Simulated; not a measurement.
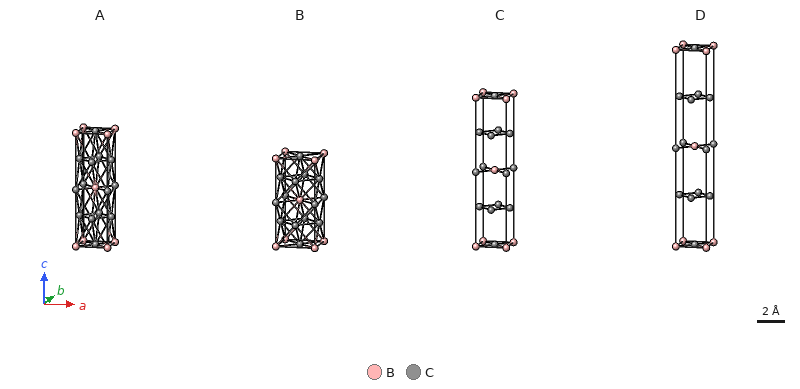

4 geometries from one relaxation of a crystal of BC$_{3}$ (built on the TiAl3 (D0_22)_139 type) (coarse preliminary run), in shuffled order. A ball-and-stick model of the conventional cell (2 times the calculation's cell), seen slightly off an axis. Lengths and directions refer to the drawn axes.

Case: TiAl3 (D0_22) type (I4/mmm, No. 139).

Theory: DFT PBE, scalar-relativistic, plane waves, PAW. Set-up: plane-wave cutoff 420 eV; k-point mesh 8 × 8 × 8; occupations gaussian; smearing width 0.1 eV; no spin polarisation; cell and atoms relaxed; force threshold 0.04 eV/Å; at most 70 steps.

> Put them in the order of the run, from the start to the converged end.

B, A, C, D. They are steps 0, 6, 18, 36, at +1541 meV per atom, +474 meV per atom, +82.7 meV per atom relative to the last. The atoms keep their places relative to the cell (all moves are under 0.005 Å). The drawn cell changes as follows: a = b 2.972 → 2.323 Å (−21.8 %), c 6.638 → 14.842 Å (+123.6 %); the volume changes by +36.7 %. Among the contacts that change: B–C 2.227 → 3.888 Å, C–C 2.227 → 3.888 Å, B–B 2.972 → 2.323 Å, B–C 2.101 → 1.643 Å. The space group stays I4/mmm (No. 139). Over 30 accepted moves (36 points after the start) the energy falls by 1541 meV per atom. All forces vanish by symmetry, so only the cell relaxes. Pressure: −14.19 GPa at the start and 0.13 GPa at the end. The line search rejected the trial step at point 11 of the run, counted from 0. At 5 points the geometry stayed and the basis and grid were re-selected for the new cell (energy shift of 174 meV per atom at most each time).

Run time: the PBE cell relaxation behind this (4 atoms in its input) took 70 s on one thread of Arm Neoverse V2, with a peak memory of 0.43 GiB. Launch command: `dft run input.yaml --threads 1 --pin off --max-ram 2560MiB --backend cpu --events-out ev --progress --plain --runs-dir out`. The host was shared with other jobs. The program was a development build.
